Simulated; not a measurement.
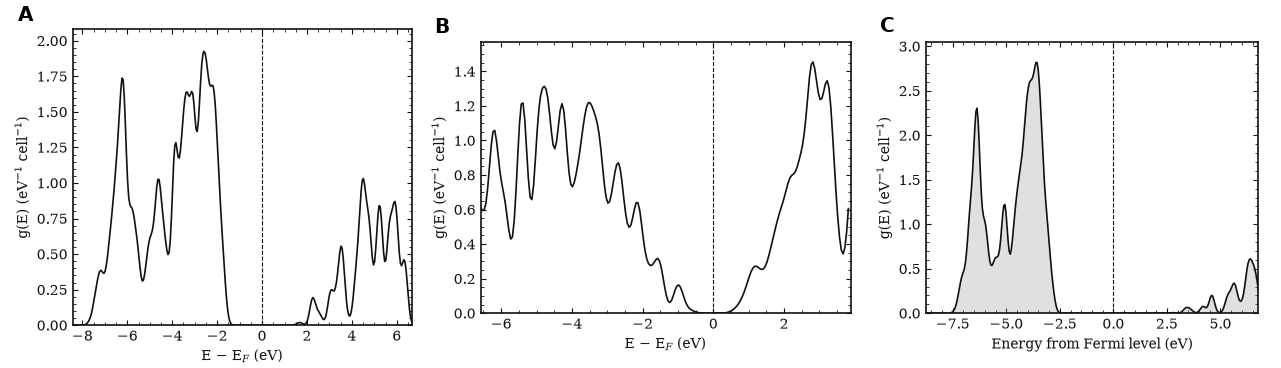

Three computed total densities of states (energies from the Fermi level, put mid-gap where there is a gap; curves built from the levels of the k mesh are broadened by Gaussians of 0.3 to 0.4 eV).

### Match each plot to its system.
1. BAs, space group I-4m2 (No. 119), 2 atoms in the cell, zincblende type, epitaxial (xy) strain +1.0%; r2SCAN, the program
2. AlN, space group F-43m, 2 atoms in the cell, zincblende type, hydrostatic strain −1.0%; PBE, the program
3. MgO, space group I4/mmm, 2 atoms in the cell, rocksalt type, epitaxial (xy) strain +1.0%; r2SCAN, the program

A is 2 (AlN: gap 3.3 eV, 2 atoms in the cell); B is 1 (BAs: gap 1.2 eV, 2 atoms in the cell); C is 3 (MgO: gap 5.5 eV, 2 atoms in the cell).

Run times: 3 timed runs behind this (inputs of 2 atoms) took 0.55 to 3.5 s of wall time each, on 2 threads of AMD EPYC 7R13 (Zen 3). The hosts were shared, and the program was a development build.
